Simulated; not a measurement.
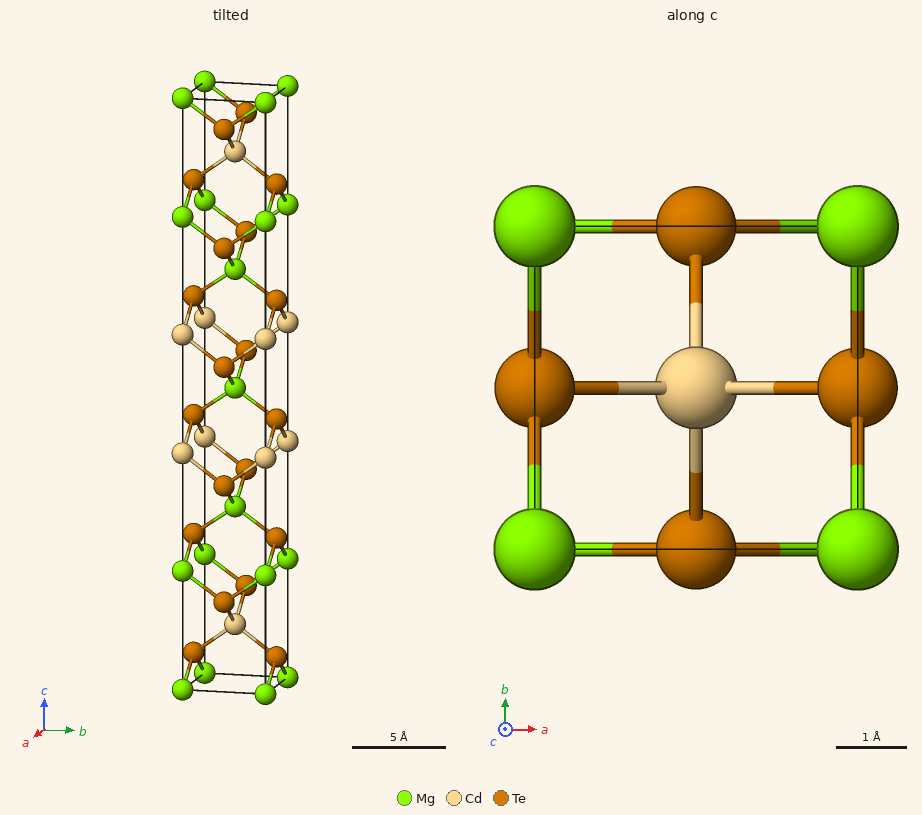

A ball-and-stick picture of a crystal structure, seen slightly off an axis and along the c axis. Atoms at the boundary of the conventional unit cell (the box) are drawn once for each face, edge or corner they touch. Cell: a = 4.64 Å, b = 4.64 Å, c = 32.66 Å, α = 90.00°, β = 90.00°, γ = 90.00°.

The initial geometry was a structure type filled with these elements by a generator (whether the compound takes this form wasn't checked). Earlier steps of the study, as a rule a relaxation of our own, may have changed the cell and positions, so they can lie some per cent off the listed ones. It was the input of a calculation with the program.

What is this?

Answer. The structure is one of Mg3Cd2Te5. The lattice is body-centred tetragonal and the space group I-4m2 (No. 119). In the cell are 6 Mg, 4 Cd, 10 Te, which makes 2 formula units. Each Mg has four Te in a tetrahedral arrangement at about 2.8 Å. Cd is linked to four Te in a tetrahedral arrangement at about 2.9 Å. Te takes three kinds of site: 4f with two Mg and two Cd in a tetrahedral arrangement (about 2.8 Å to Mg, 2.9 Å to Cd); 4f with two Cd and two Mg in a tetrahedral arrangement (about 2.9 Å to Cd, 2.8 Å to Mg); 2d with four Mg in a tetrahedral arrangement at about 2.8 Å. The bonds build a three-dimensional framework.

Results below were computed with an electronic-structure code, DFT r2SCAN, scalar-relativistic, plane waves, PAW; the settings were a basis cut at 500 eV, k-points about 0.24 Å⁻¹ apart, Gaussian smearing of 0.02 eV, no spin polarisation.

Predict the gap.

Answer. A semiconductor at this level, with a gap of 2.08 eV, direct.

How charged are the atoms, by the Bader scheme?

Answer. Mg +1.60 e; Cd +0.64 e; Te -1.60 to -1.12 e.

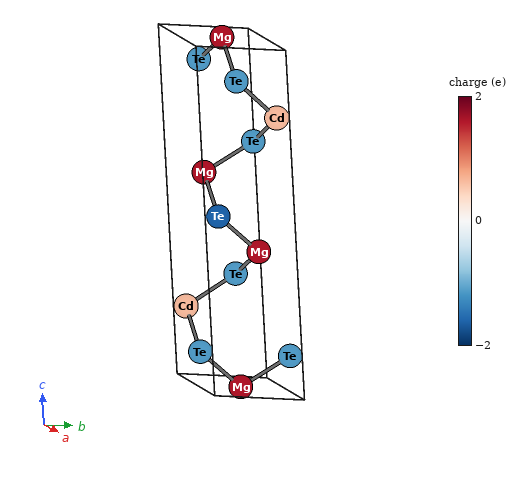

The atoms coloured by those charges. The run's cell of 10 atoms is drawn in a reduced setting, so axes and origin can differ from the first picture.

Does this geometry sit at a stationary point of the energy?

Answer. No. The largest force is 0.03 eV/Å. The pressure is -0.9 GPa, so the cell would contract.

Timing: the r2SCAN single point behind this (10 atoms in its input) took 4.2 min (wall time) on 4 threads of Intel Xeon 6975P-C (Granite Rapids), with a peak memory of 5 GiB. The command was `dft run input.yaml --threads 4 --pin off --max-ram 8192MiB --backend cpu --events-out ev --progress --plain --runs-dir out`. The host was shared, and the program was a development build.
